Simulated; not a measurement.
# Run report: LaFeO3, geometry relaxation (part 1 of 3)

System: LaFeO3 (5 atoms in the cell).
Method: DFT PBE, scalar-relativistic, plane waves, PAW, spin-polarised.

The structure was built on a prototype by a generator; it need not be a known phase. Figures and captions count atoms from 1; the log counts them from 0 in places.

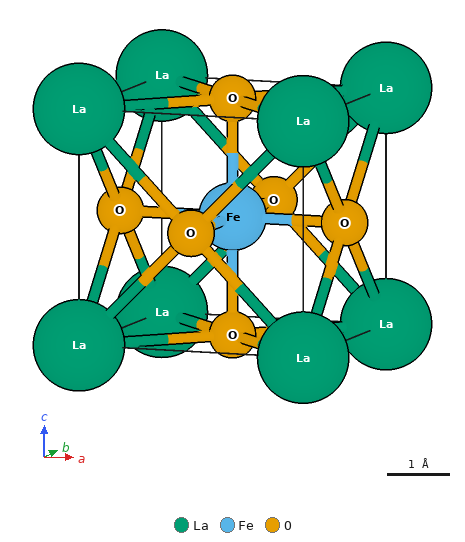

The input geometry (ball-and-stick view of the cell of the calculation, seen slightly off an axis). An atom can appear more than once, as a periodic image.

**Input file**
```yaml
crystal:
  lattice:
    - [3.90292658, 0.0, 0.0]
    - [0.0, 3.90292658, 0.0]
    - [0.0, 0.0, 3.90292658]
  atoms:
    - { symbol: La, position: [0.0, 0.0, 0.0] }
    - { symbol: Fe, position: [0.5, 0.5, 0.5], spin: 3.05 }
    - { symbol: O, position: [0.0, 0.5, 0.5], spin: 0.11 }
    - { symbol: O, position: [0.5, 0.5, 0.0], spin: 0.11 }
    - { symbol: O, position: [0.5, 0.0, 0.5], spin: 0.11 }
basis:
  ecutwfc: 420
kpoints:
  mp_grid: { grid: [8, 8, 8] }
hamiltonian:
  xc: pbe
scf:
  occupations: { method: gaussian, width: 0.05 }
  lower_state_search: "off"
output:
  forces: true
  stress: true
  eigenvalues: true
  populations: true
  write_density: true
  write_potential: true
  elf: true
  volumetric_format: npy
magnetization:
  spin_polarized: true
relax:
  adjacent_minimum: "off"
  f_tol: 0.005
  max_steps: 80
  cell: { stress_tol: 0.05 }
```

Machine: 8 threads of Intel Xeon (Granite Rapids), 32 GiB of memory available, shared host.

Command:
```bash
dft run input.yaml --threads 8 --pin off --max-ram 14336MiB --backend cpu --events-out ev --progress --plain --runs-dir out
```

**Output**
```
La: projections on atomic orbitals take those of the free atom [Kr 4d10] 4f0 5s2 5p6 5d1 6s2, of charge +0.00 (hamiltonian.pseudopotentials.projection_atoms); the dataset's partial waves leave at most 1.9e-5 of an orbital's norm unspanned inside its sphere
Engine: dft, x86_64-unknown-linux-gnu
Pseudopotentials: kind: paw
Pseudopotential: La, paw, valence charge 11, recommended cutoff 420 eV (normal), La.paw
Pseudopotential: Fe, paw, valence charge 16, recommended cutoff 420 eV (normal), Fe.paw
Pseudopotential: O, paw, valence charge 6, recommended cutoff 420 eV (normal), O.paw
Functional definition: PBE
  parameter kappa = 0.804
  parameter beta = 0.06672455060314922
  exchange = pbe_x(kappa = kappa, mu = beta*pi^2/3)
  correlation = pbe_c(beta = beta)
Crystal: 5 atoms, lattice volume = 59.453 Å³
Basis set: ecut = 420 eV, 1189 PW (Γ), exchange–correlation on 54×54×54 points (8 copies of the dense FFT grid, shifted against one another)
Bands: 30, of which v1, the nominal top of the filled ones, is band 23 counted from 1 (22 counted from 0)
Symmetry: 48 space group operations
Space group: Pm-3m (ITA 221), of the structure as read, at distance tolerance 3.9e-5 Å
Magnetic group: BNS 221.92 (UNI 1594), of the structure as read, at distance tolerance 3.9e-5 Å
k-points: 35 of 512
Non-local potential: La, projectors of the file, l = 0: 3, l = 1: 2, l = 2: 2, l = 3: 3
Non-local potential: Fe, projectors of the file, l = 0: 3, l = 1: 2, l = 2: 3, l = 3: 1
Non-local potential: O, projectors of the file, l = 0: 2, l = 1: 2, l = 2: 1
PAW form: soft (Blöchl's): semilocal exchange-correlation on the pseudo side does not see the compensation charge
PAW one-centre angular grid: La, 590 points (default); XC on 64 Gauss nodes
PAW one-centre angular grid: Fe, 590 points (default); XC on 64 Gauss nodes
PAW one-centre angular grid: O, 110 points (default); XC on 64 Gauss nodes
Initial density: superposition of atomic densities (chi_scale 0.1, normalization cell, long waves kept (reshape's long-wave potential 0.00 eV rms))
Starting moments: Σ|m| = 3.38 μB on 4 of 5 sites
Initial wavefunctions: pseudopotential atomic-orbital guess
Functional: x = pbe(κ = 0.804, μ = 0.2195149727645171), c = pbe(β = 0.06672455060314922)
SCF iter   1: F=—  HF=-12437.764281 eV  |F-HF|=—  |Δ(HF+E_count)|=         —  Δρ=7.42e-2 (↑4.80e-2 ↓7.42e-2)  dr2=6.97e0  dr2_m=2.34e-1  M=2.773 μB ∫|m|=2.792 μB  β_m=0.30  ethr=3.10e-3  ⟨swp⟩=4.0  Hψ=7147  notcnv=0
preconditioner: auto → Kerker (q_TF=auto, 2.605 Å⁻¹)  [metal: Δε(μ)=0.041 eV  Ē_g=9.482 eV  σ=0.050 eV  W_gap=0.42  n_scr=18 (ndim 8)  ℏωp=28.5 eV  f_vac=0.000  D(μ)=1.22/eV (n_scr^D=6)]
spin=Collinear: Kerker preconditioning applied to the charge; magnetization (m = ρ↑ − ρ↓) channel mixes plain (no charge-response kernel on spin).
SCF iter   2: F=—  HF=-12437.022565 eV  |F-HF|=—  |Δ(HF+E_count)|=   7.42e-1  Δρ=2.47e-2 (↑2.47e-2 ↓2.25e-2)  dr2=6.35e-1  dr2_m=2.85e-2  M=2.873 μB ∫|m|=2.972 μB  β_m=0.30  ethr=3.10e-3  ⟨swp⟩=2.7  Hψ=4740  notcnv=0  defer=109
preconditioner: auto → Resta (q_TF=auto, 2.605 Å⁻¹)  ε∞=9.2  [insulator: Δε(μ)=0.083 eV  Ē_g=9.969 eV  σ=0.050 eV  W_gap=0.70  n_scr=18 (ndim 8)  ℏωp=28.5 eV  f_vac=0.000  D(μ)=0.82/eV (n_scr^D=0)  ε∞_Penn≈9.2]
spin=Collinear: Resta preconditioning applied to the charge; magnetization (m = ρ↑ − ρ↓) channel mixes plain (no charge-response kernel on spin).
SCF iter   3: F=—  HF=-12437.070104 eV  |F-HF|=—  |Δ(HF+E_count)|=   4.75e-2  Δρ=1.56e-2 (↑1.56e-2 ↓1.30e-2)  dr2=1.85e-1  dr2_m=1.29e-2  M=2.870 μB ∫|m|=2.949 μB  β_m=0.30  ethr=1.41e-3  ⟨swp⟩=2.4  Hψ=3338  notcnv=0  defer=132
SCF iter   4: F=—  HF=-12437.166873 eV  |F-HF|=—  |Δ(HF+E_count)|=   9.68e-2  Δρ=5.81e-3 (↑5.81e-3 ↓5.56e-3)  dr2=2.82e-2  dr2_m=6.45e-3  M=2.877 μB ∫|m|=2.957 μB  β_m=0.30  ethr=4.12e-4  ⟨swp⟩=3.4  Hψ=3988  notcnv=0  defer=135
SCF iter   5: F=—  HF=-12437.190999 eV  |F-HF|=—  |Δ(HF+E_count)|=   2.41e-2  Δρ=4.08e-3 (↑2.73e-3 ↓4.08e-3)  dr2=6.57e-3  dr2_m=4.05e-3  M=2.881 μB ∫|m|=2.968 μB  β_m=0.30  ethr=6.28e-5  ⟨swp⟩=2.3  Hψ=3742  notcnv=0  defer=136
SCF iter   6: F=—  HF=-12437.197428 eV  |F-HF|=—  |Δ(HF+E_count)|=   6.43e-3  Δρ=2.30e-3 (↑2.07e-3 ↓2.30e-3)  dr2=8.91e-4  dr2_m=2.08e-3  M=2.878 μB ∫|m|=2.971 μB  β_m=0.30  ethr=1.46e-5  ⟨swp⟩=2.1  Hψ=3171  notcnv=0  defer=136
SCF iter   7: F=—  HF=-12437.201384 eV  |F-HF|=—  |Δ(HF+E_count)|=   3.96e-3  Δρ=1.87e-3 (↑1.87e-3 ↓1.28e-3)  dr2=1.21e-3  dr2_m=1.10e-3  M=2.877 μB ∫|m|=2.974 μB  β_m=0.30  ethr=1.98e-6  ⟨swp⟩=2.0  Hψ=3779  notcnv=0  defer=135
Mixer restart at iter 7: flushing history
spin-set hold released at iteration 7 (site moments contracting): the magnetisation degrees of freedom join the quasi-Newton model from the next iteration; the mixer history was flushed
SCF iter   8: F=—  HF=-12437.202627 eV  |F-HF|=—  |Δ(HF+E_count)|=   1.24e-3  Δρ=1.23e-3 (↑1.23e-3 ↓1.02e-3)  dr2=7.68e-5  dr2_m=6.71e-4  M=2.879 μB ∫|m|=2.979 μB  β_m=0.58  ethr=1.98e-6  ⟨swp⟩=2.4  Hψ=3025  notcnv=0  defer=135
SCF iter   9: F=—  HF=-12437.204335 eV  |F-HF|=—  |Δ(HF+E_count)|=   1.71e-3  Δρ=1.15e-3 (↑1.15e-3 ↓8.32e-4)  dr2=1.70e-3  dr2_m=6.22e-5  M=2.881 μB ∫|m|=2.988 μB  β_m=0.49  ethr=1.71e-7  ⟨swp⟩=2.2  Hψ=4169  notcnv=0  defer=139
SCF iter  10: F=—  HF=-12437.204156 eV  |F-HF|=—  |Δ(HF+E_count)|=   1.79e-4  Δρ=3.74e-4 (↑2.02e-4 ↓3.74e-4)  dr2=2.41e-5  dr2_m=4.28e-5  M=2.884 μB ∫|m|=2.994 μB  β_m=0.74  ethr=1.71e-7  ⟨swp⟩=2.3  Hψ=3810  notcnv=0  defer=136
SCF iter  11: F=—  HF=-12437.204051 eV  |F-HF|=—  |Δ(HF+E_count)|=   1.05e-4  Δρ=1.26e-4 (↑1.26e-4 ↓1.01e-4)  dr2=1.22e-5  dr2_m=3.51e-6  M=2.886 μB ∫|m|=2.997 μB  β_m=0.71  ethr=5.36e-8  ⟨swp⟩=2.1  Hψ=3597  notcnv=0  defer=136
SCF iter  12: F=—  HF=-12437.204049 eV  |F-HF|=—  |Δ(HF+E_count)|=   2.49e-6  Δρ=2.52e-5 (↑1.62e-5 ↓2.52e-5)  dr2=4.26e-7  dr2_m=9.99e-8  M=2.886 μB ∫|m|=2.998 μB  β_m=0.83  ethr=2.72e-8  ⟨swp⟩=2.0  Hψ=3170  notcnv=0  defer=135
SCF iter  13: F=—  HF=-12437.204049 eV  |F-HF|=—  |Δ(HF+E_count)|=   1.99e-7  Δρ=1.33e-5 (↑9.16e-6 ↓1.33e-5)  dr2=2.18e-7  dr2_m=9.11e-9  M=2.886 μB ∫|m|=2.997 μB  β_m=0.91  ethr=2.22e-10  ⟨swp⟩=13.3  Hψ=14413  notcnv=0
iter 14 did not close the SCF: its close was put off until two iterations running show no level that it waits for move by more than its bar (scf_convergence_deferred on its scf_iter line)
SCF iter  14: F=-12437.204049 eV  HF=-12437.204049 eV  |F-HF|=1.42e-9  |Δ(HF+E_count)|=   1.35e-8  Δρ=1.02e-6 (↑1.02e-6 ↓1.00e-6)  dr2=1.99e-9  dr2_m=8.94e-11  M=2.886 μB ∫|m|=2.997 μB  β_m=0.90  ethr=2.22e-10  ⟨swp⟩=6.4  Hψ=11943  notcnv=0
SCF iter  15: F=-12437.204049 eV  HF=-12437.204049 eV  |F-HF|=2.73e-10  |Δ(HF+E_count)|=  3.66e-10  Δρ=6.15e-7 (↑4.79e-7 ↓6.15e-7)  dr2=5.24e-10  dr2_m=1.37e-11  M=2.886 μB ∫|m|=2.997 μB  ethr=4.43e-12  ⟨swp⟩=4.7  Hψ=10336  notcnv=0
SCF 1 converged in 15 iterations: F = -12437.204049 eV  dr2 = 5.24e-10
  greatest PAW one-centre occupation: 1.002 electrons in one spin orbital (limit 2), on the Fe atom at site 1 (counted from 0), in its partial waves of l = 1
relax step   1: F+E_penalty+E_count = -12437.20404899 eV  Δ(F+E_penalty+E_count) = +0.000e0 eV  max|allowed force component| = 2.825e-28 eV/Å  Δτ_max = 0.0000 Å  P = -5.620 GPa  Ω = 59.453 Å³  (15 SCF iters, dr2 threshold 1.00e-7 eV, accepted)
Crystal: 5 atoms, lattice volume = 57.825 Å³
Basis set: ecut = 420 eV, 1141 PW (Γ), exchange–correlation on 54×54×54 points (8 copies of the dense FFT grid, shifted against one another)
Initial density: handed on by an earlier stage of this run
Starting moments: Σ|m| = 3.38 μB on 4 of 5 sites; this step starts from the density that it was given
Initial wavefunctions: those handed on with the density
iter 1 solved again at ethr=5.00e-6 eV; its pass at ethr=3.10e-3 eV (dr2=2.25e-3 eV) is discarded
SCF iter   1: F=—  HF=-12437.244258 eV  |F-HF|=—  |Δ(HF+E_count)|=         —  Δρ=2.46e-3 (↑2.46e-3 ↓1.38e-3)  dr2=2.40e-3  dr2_m=1.13e-3  M=2.861 μB ∫|m|=2.967 μB  β_m=0.30  ethr=5.00e-6  ⟨swp⟩=2.0  Hψ=12165  notcnv=0
preconditioner: auto → Kerker (q_TF=auto, 2.617 Å⁻¹)  [metal: Δε(μ)=0.033 eV  Ē_g=10.546 eV  σ=0.050 eV  W_gap=0.35  n_scr=18 (ndim 8)  ℏωp=28.9 eV  f_vac=0.000  D(μ)=0.60/eV (n_scr^D=0)]
spin=Collinear: Kerker preconditioning applied to the charge; magnetization (m = ρ↑ − ρ↓) channel mixes plain (no charge-response kernel on spin).
SCF iter   2: F=—  HF=-12437.244081 eV  |F-HF|=—  |Δ(HF+E_count)|=   1.77e-4  Δρ=1.35e-3 (↑1.35e-3 ↓1.32e-3)  dr2=4.00e-4  dr2_m=7.66e-4  M=2.859 μB ∫|m|=2.964 μB  β_m=0.48  ethr=5.00e-6  ⟨swp⟩=2.3  Hψ=3085  notcnv=0
SCF iter   3: F=—  HF=-12437.244226 eV  |F-HF|=—  |Δ(HF+E_count)|=   1.45e-4  Δρ=9.54e-4 (↑9.54e-4 ↓5.43e-4)  dr2=1.97e-4  dr2_m=2.31e-4  M=2.858 μB ∫|m|=2.963 μB  β_m=0.66  ethr=8.90e-7  ⟨swp⟩=2.4  Hψ=3317  notcnv=0
SCF iter   4: F=—  HF=-12437.244316 eV  |F-HF|=—  |Δ(HF+E_count)|=   8.96e-5  Δρ=2.71e-4 (↑1.53e-4 ↓2.71e-4)  dr2=8.31e-5  dr2_m=4.70e-6  M=2.857 μB ∫|m|=2.960 μB  β_m=0.62  ethr=4.39e-7  ⟨swp⟩=2.0  Hψ=3653  notcnv=0
SCF iter   5: F=—  HF=-12437.244305 eV  |F-HF|=—  |Δ(HF+E_count)|=   1.01e-5  Δρ=5.37e-5 (↑5.12e-5 ↓5.37e-5)  dr2=4.42e-6  dr2_m=5.32e-7  M=2.857 μB ∫|m|=2.960 μB  β_m=0.79  ethr=1.85e-7  ⟨swp⟩=2.1  Hψ=2652  notcnv=0
SCF iter   6: F=—  HF=-12437.244307 eV  |F-HF|=—  |Δ(HF+E_count)|=   1.65e-6  Δρ=2.76e-5 (↑2.23e-5 ↓2.76e-5)  dr2=9.51e-7  dr2_m=2.11e-8  M=2.857 μB ∫|m|=2.960 μB  β_m=0.90  ethr=9.83e-9  ⟨swp⟩=2.2  Hψ=3324  notcnv=0
SCF iter   7: F=-12437.244307 eV  HF=-12437.244307 eV  |F-HF|=2.04e-9  |Δ(HF+E_count)|=   1.90e-7  Δρ=4.16e-6 (↑4.16e-6 ↓3.50e-6)  dr2=4.24e-8  dr2_m=1.76e-10  M=2.857 μB ∫|m|=2.960 μB  ethr=1.11e-9  ⟨swp⟩=9.1  Hψ=14373  notcnv=0
SCF 2 converged in 7 iterations: F = -12437.244307 eV  dr2 = 4.24e-8
relax step   2: F+E_penalty+E_count = -12437.24430733 eV  Δ(F+E_penalty+E_count) = -4.026e-2 eV  max|allowed force component| = 7.804e-29 eV/Å  Δτ_max = 0.0000 Å  P = -0.832 GPa  Ω = 57.825 Å³  energy of the carried Pulay correction = +6.655e-3 eV  (7 SCF iters, dr2 threshold 5.00e-7 eV, accepted)
Crystal: 5 atoms, lattice volume = 57.551 Å³
iter 1 solved again at ethr=2.36e-7 eV; its pass at ethr=3.10e-3 eV (dr2=1.06e-4 eV) is discarded
SCF iter   1: F=—  HF=-12437.246115 eV  |F-HF|=—  |Δ(HF+E_count)|=         —  Δρ=3.67e-4 (↑3.67e-4 ↓2.03e-4)  dr2=8.66e-5  dr2_m=1.42e-5  M=2.855 μB ∫|m|=2.957 μB  β_m=0.30  ethr=2.36e-7  ⟨swp⟩=2.1  Hψ=11671  notcnv=0
preconditioner: auto → Resta (q_TF=auto, 2.619 Å⁻¹)  ε∞=8.5  [insulator: Δε(μ)=0.089 eV  Ē_g=10.574 eV  σ=0.050 eV  W_gap=0.54  n_scr=18 (ndim 8)  ℏωp=29.0 eV  f_vac=0.000  D(μ)=0.60/eV (n_scr^D=0)  ε∞_Penn≈8.5]
spin=Collinear: Resta preconditioning applied to the charge; magnetization (m = ρ↑ − ρ↓) channel mixes plain (no charge-response kernel on spin).
SCF iter   2: F=—  HF=-12437.246106 eV  |F-HF|=—  |Δ(HF+E_count)|=   9.69e-6  Δρ=1.76e-4 (↑1.65e-4 ↓1.76e-4)  dr2=1.23e-5  dr2_m=1.07e-5  M=2.855 μB ∫|m|=2.957 μB  β_m=0.38  ethr=1.92e-7  ⟨swp⟩=2.5  Hψ=3127  notcnv=0
SCF iter   3: F=—  HF=-12437.246107 eV  |F-HF|=—  |Δ(HF+E_count)|=   1.50e-6  Δρ=1.30e-4 (↑1.30e-4 ↓1.02e-4)  dr2=5.24e-6  dr2_m=5.13e-6  M=2.855 μB ∫|m|=2.957 μB  β_m=0.67  ethr=2.74e-8  ⟨swp⟩=2.5  Hψ=3305  notcnv=0
SCF iter   4: F=—  HF=-12437.246111 eV  |F-HF|=—  |Δ(HF+E_count)|=   3.32e-6  Δρ=4.95e-5 (↑2.88e-5 ↓4.95e-5)  dr2=2.67e-6  dr2_m=1.92e-7  M=2.854 μB ∫|m|=2.956 μB  β_m=0.63  ethr=1.16e-8  ⟨swp⟩=2.0  Hψ=3477  notcnv=0
SCF iter   5: F=-12437.246110 eV  HF=-12437.246110 eV  |F-HF|=7.27e-9  |Δ(HF+E_count)|=   2.93e-7  Δρ=9.07e-6 (↑7.02e-6 ↓9.07e-6)  dr2=9.13e-8  dr2_m=1.21e-8  M=2.854 μB ∫|m|=2.956 μB  ethr=1.11e-9  ⟨swp⟩=6.9  Hψ=13212  notcnv=0
SCF 3 converged in 5 iterations: F = -12437.246110 eV  dr2 = 9.13e-8
relax step   3: F+E_penalty+E_count = -12437.24611033 eV  Δ(F+E_penalty+E_count) = -1.803e-3 eV  max|allowed force component| = 9.109e-29 eV/Å  Δτ_max = 0.0000 Å  P = +0.058 GPa  Ω = 57.551 Å³  energy of the carried Pulay correction = +7.793e-3 eV  (5 SCF iters, dr2 threshold 5.00e-7 eV, accepted)
Crystal: 5 atoms, lattice volume = 57.569 Å³
iter 1 solved again at ethr=1.53e-9 eV; its pass at ethr=3.10e-3 eV (dr2=6.88e-7 eV) is discarded
```

Cost: the PBE cell relaxation behind this (5 atoms in its input) took 5.5 s on 8 threads of Intel Xeon 6975P-C (Granite Rapids). The machine was shared, and the program was a development build.
